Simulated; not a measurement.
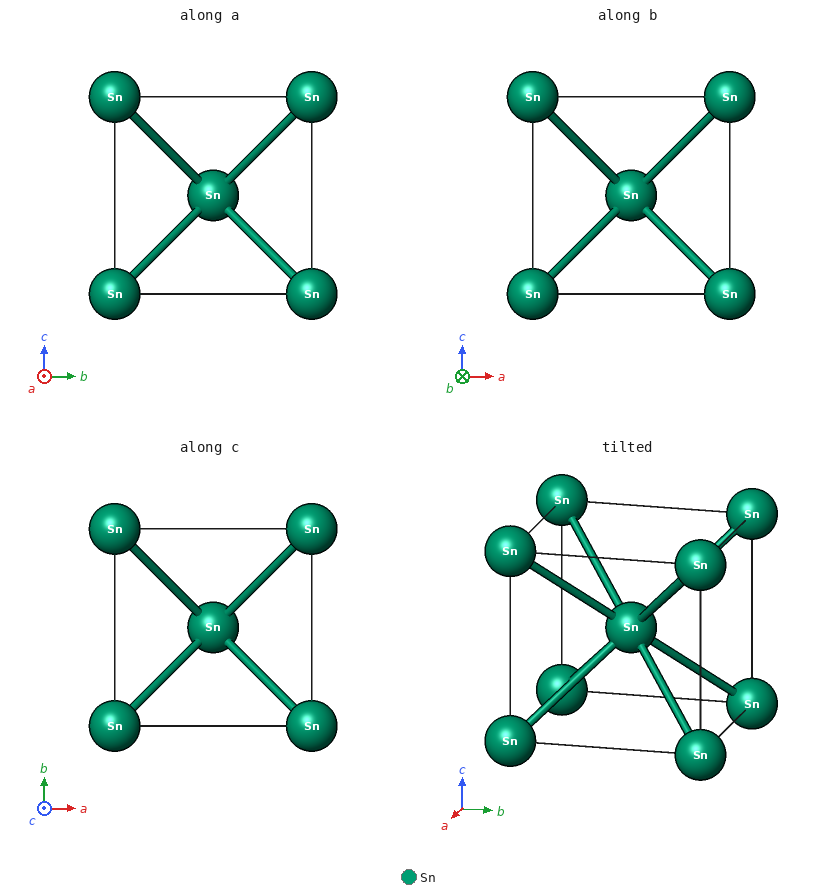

Ball-and-stick drawing of the structure, looking along the a axis, along the b axis, along the c axis and slightly off an axis. The edges of the conventional unit cell are marked.

Lattice parameters: a = 3.749 Å, b = 3.749 Å, c = 3.749 Å, α = 90.00°, β = 90.00°, γ = 90.00°.

Question: Transcribe the picture into a table of Wyckoff sites.

Answer: Space group Im-3m (No. 229).
```csv
atom,site,x,y,z
Sn,2a,0.0000,0.0000,0.0000
```

The initial geometry was a structure type filled with this element by a generator (whether the element takes this form wasn't checked). The cell was then set to another volume. A calculation with the program used it as input.

The HSE06 single point behind this needed 20 s (wall time) on 4 threads (processor not recorded). The program was a development build.
